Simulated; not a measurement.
**Single-point calculation, with input and output: GaSb (part 2 of 2)**

The same run, continued: GaSb (P6₃mc, 4 atoms in the cell); DFT, HSE06, plane waves, PAW, no spin polarisation; cutoff 420 eV, 6×6×2 k-mesh, Fermi–Dirac smearing of 0.02 eV. The structure was built on a prototype by a generator. The geometry comes from this level: r2SCAN.

Geometry of the input (Å; fractional positions):
```
4.3236  0.0000  0.0000
-2.1618  3.7444  0.0000
0.0000  0.0000  7.1200
Ga 0.3333  0.6667  0.0005
Ga 0.6667  0.3333  0.5005
Sb 0.3333  0.6667  0.3745
Sb 0.6667  0.3333  0.8745
```

**Output, continued**
```
  k-point 0: bands = ["-23.7144", "-23.7136", "-23.7089", "-23.7089", "-23.7076", "-23.7076", "-23.6878", "-23.6878", "-23.6855", "-23.6855", "-10.4602", "-10.4417", "-10.4390", "-10.4390", "-10.4308", "-10.4308", "-10.3931", "-10.3931", "-10.3904", "-10.3904", "-5.2934", "-3.5117", "0.3884", "6.0171", "6.0171", "7.1991", "7.3988", "7.3988", "8.0980", "8.1537", "10.5471", "10.5471", "10.9715"]
  k-point 1: bands = ["-23.7141", "-23.7141", "-23.7083", "-23.7083", "-23.7083", "-23.7083", "-23.6867", "-23.6867", "-23.6867", "-23.6867", "-10.4510", "-10.4510", "-10.4352", "-10.4352", "-10.4352", "-10.4352", "-10.3915", "-10.3915", "-10.3915", "-10.3915", "-4.6198", "-4.6198", "2.9931", "2.9931", "6.5924", "6.5924", "6.5924", "6.5924", "8.8083", "8.8083", "11.4458", "11.4458", "11.4458"]
  k-point 2: bands = ["-23.7137", "-23.7132", "-23.7091", "-23.7084", "-23.7077", "-23.7069", "-23.6879", "-23.6873", "-23.6858", "-23.6850", "-10.4642", "-10.4447", "-10.4387", "-10.4364", "-10.4277", "-10.4272", "-10.3944", "-10.3932", "-10.3916", "-10.3899", "-5.0160", "-3.2661", "0.4458", "4.2616", "5.0296", "5.5227", "6.7662", "6.9805", "9.0985", "9.5782", "10.9320", "11.1594", "11.3978"]
  k-point 13: bands = ["-23.7122", "-23.7122", "-23.7070", "-23.7070", "-23.7067", "-23.7067", "-23.6857", "-23.6857", "-23.6857", "-23.6857", "-10.4663", "-10.4663", "-10.4255", "-10.4255", "-10.4246", "-10.4246", "-10.3938", "-10.3938", "-10.3931", "-10.3931", "-2.7969", "-2.7969", "0.1434", "0.1434", "3.4813", "3.4813", "5.5239", "5.5239", "9.3815", "9.3815", "12.0293", "12.0293", "13.5320"]
```

**File rho_z.tsv**
```
# z_ang	rho[e/angstrom^3]
# format = dft-planar-average/11
# lattice	4.323638811	0.000000000	0.000000000
# lattice	-2.161819405	3.744381047	0.000000000
# lattice	0.000000000	0.000000000	7.119959359
# sites	4
# site	31	0.000000000	2.496254031	0.003204977
# site	31	2.161819405	1.248127016	3.563184656
# site	51	0.000000000	2.496254031	2.666779782
# site	51	2.161819405	1.248127016	6.226759462
0.000000	1.212596e0
0.148332	9.839540e-1
0.296665	5.823787e-1
0.444997	3.029466e-1
0.593330	1.755859e-1
0.741662	1.214963e-1
0.889995	9.519618e-2
1.038327	8.294520e-2
1.186660	7.933096e-2
1.334992	8.231080e-2
1.483325	9.133727e-2
1.631657	1.077390e-1
1.779990	1.342629e-1
1.928322	1.799602e-1
2.076655	2.663883e-1
2.224987	4.239296e-1
2.373320	6.542446e-1
2.521652	8.857564e-1
2.669985	9.982258e-1
2.818317	9.341281e-1
2.966650	7.693765e-1
3.114982	6.663565e-1
3.263315	7.709933e-1
3.411647	1.058393e0
3.559980	1.212596e0
3.708312	9.839540e-1
3.856645	5.823787e-1
4.004977	3.029466e-1
4.153310	1.755859e-1
4.301642	1.214963e-1
4.449975	9.519618e-2
4.598307	8.294520e-2
4.746640	7.933096e-2
4.894972	8.231080e-2
5.043305	9.133727e-2
5.191637	1.077390e-1
5.339970	1.342629e-1
5.488302	1.799602e-1
5.636634	2.663883e-1
5.784967	4.239296e-1
5.933299	6.542446e-1
6.081632	8.857564e-1
6.229964	9.982258e-1
6.378297	9.341281e-1
6.526629	7.693765e-1
6.674962	6.663565e-1
6.823294	7.709933e-1
6.971627	1.058393e0
```

**File v_z.tsv**
```
# z_ang	v_es[eV]	v_tot[eV]
# format = dft-planar-average/11
# xc	hse06
# density_cutoff_ev	1680
# datasets	Ga=:simpson_from_first_knot:soft:fock:shift=0	Sb=:simpson_from_first_knot:soft:fock:shift=0
# lattice	4.323638811	0.000000000	0.000000000
# lattice	-2.161819405	3.744381047	0.000000000
# lattice	0.000000000	0.000000000	7.119959359
# sites	4
# site	31	0.000000000	2.496254031	0.003204977
# site	31	2.161819405	1.248127016	3.563184656
# site	51	0.000000000	2.496254031	2.666779782
# site	51	2.161819405	1.248127016	6.226759462
0.000000	2.393677e0	-6.233041e0
0.148332	3.544191e0	-4.675162e0
0.296665	4.585425e0	-3.146365e0
0.444997	5.579298e0	-1.596264e0
0.593330	6.657605e0	7.196753e-2
0.741662	7.828195e0	1.764486e0
0.889995	8.918806e0	3.209181e0
1.038327	9.656005e0	4.124775e0
1.186660	9.996568e0	4.474013e0
1.334992	1.001433e1	4.431305e0
1.483325	9.691091e0	4.039520e0
1.631657	8.945611e0	3.127050e0
1.779990	7.778161e0	1.623982e0
1.928322	6.417305e0	-2.143421e-1
2.076655	5.125656e0	-2.071344e0
2.224987	4.041805e0	-3.743760e0
2.373320	3.164725e0	-5.143738e0
2.521652	2.427760e0	-6.306411e0
2.669985	1.677155e0	-7.376860e0
2.818317	8.895491e-1	-8.369961e0
2.966650	3.182177e-1	-9.035210e0
3.114982	1.726129e-1	-9.162052e0
3.263315	5.122556e-1	-8.678548e0
3.411647	1.301017e0	-7.647772e0
3.559980	2.393677e0	-6.233041e0
3.708312	3.544191e0	-4.675162e0
3.856645	4.585425e0	-3.146365e0
4.004977	5.579298e0	-1.596264e0
4.153310	6.657605e0	7.196753e-2
4.301642	7.828195e0	1.764486e0
4.449975	8.918806e0	3.209181e0
4.598307	9.656005e0	4.124775e0
4.746640	9.996568e0	4.474013e0
4.894972	1.001433e1	4.431305e0
5.043305	9.691091e0	4.039520e0
5.191637	8.945611e0	3.127050e0
5.339970	7.778161e0	1.623982e0
5.488302	6.417305e0	-2.143421e-1
5.636634	5.125656e0	-2.071344e0
5.784967	4.041805e0	-3.743760e0
5.933299	3.164725e0	-5.143738e0
6.081632	2.427760e0	-6.306411e0
6.229964	1.677155e0	-7.376860e0
6.378297	8.895491e-1	-8.369961e0
6.526629	3.182177e-1	-9.035210e0
6.674962	1.726129e-1	-9.162052e0
6.823294	5.122556e-1	-8.678548e0
6.971627	1.301017e0	-7.647772e0
```

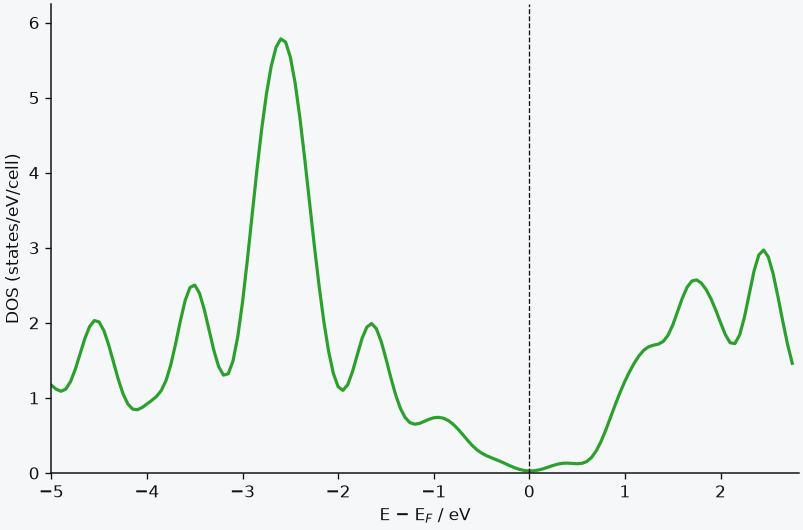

Figure 1. Density of states (the curve is built from the levels of the k mesh with Gaussians 0.4 eV wide, which also blur the band edges), with energies from the Fermi level. Small ripples come from the finite k-point mesh.

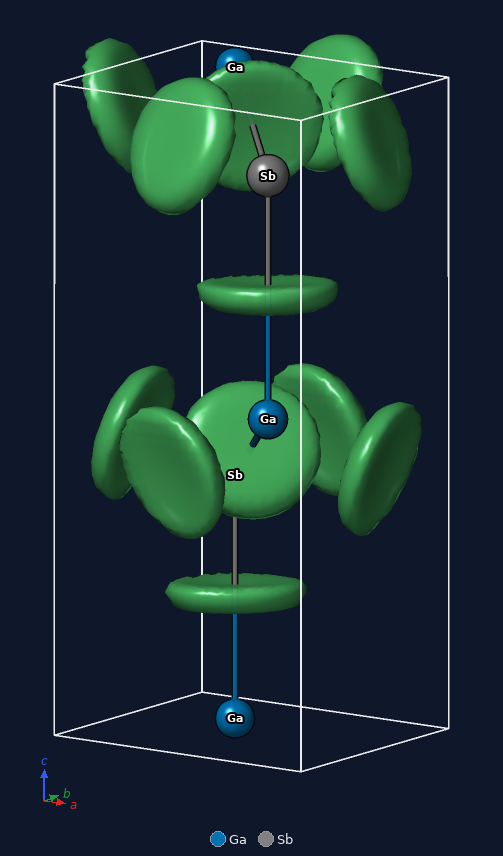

Figure 2. Isosurface of the electron localisation function at 0.65 (green), seen slightly off an axis. Only the valence region is drawn (cores and ρ < 0.01 e/Å³ removed). Sticks mark near contacts. The outline is the cell set on symmetry axes. Along the contacts the grid gives the following. The plotted fields are those of the smooth pseudo-waves, so they aren't physical inside the PAW spheres.

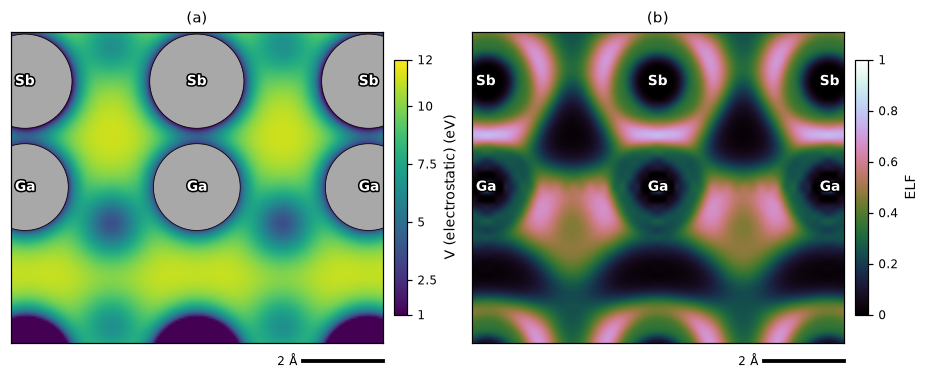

Figure 3. (a) electrostatic potential (local pseudopotential plus Hartree) felt by an electron; (b) electron localisation function on the (010) plane of the conventional cell. Grey discs, where drawn, cover atomic cores. Atoms in the plane: Ga and Sb. Outside the cores the potential energy rises away from the atoms and is highest about 2.5 Å from the nearest atoms; outside the discs it spans about 10 eV, and its zero is arbitrary.

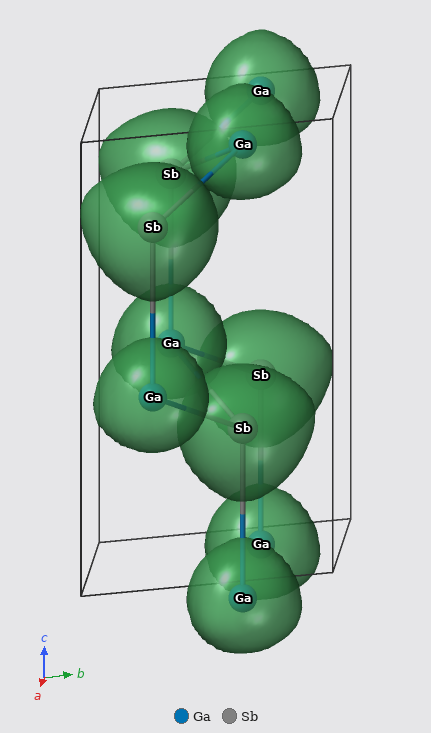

Figure 4. Isosurface of the valence electron density at 0.5 e/Å³ (green), seen at an oblique angle. Sticks mark near contacts. The outline is the cell set on symmetry axes. At this value the density breaks into separate islands; it holds about 75 % of the electrons treated as valence (semicore included). It is pinched off along the Ga–Sb (2.65 Å) contacts. On the grid the lowest density along these lines, outside the cores, is 0.41 e/Å³ (Ga–Sb, 2.65 Å).

Timing: the HSE06 single point behind this (4 atoms in its input) took 29 s (wall time) on 4 threads (processor not recorded). The command was `dft run input.yaml --threads 4 --pin off --max-ram 3686MiB --backend cpu --events-out ev --progress --plain --runs-dir out`. The program was a development build.
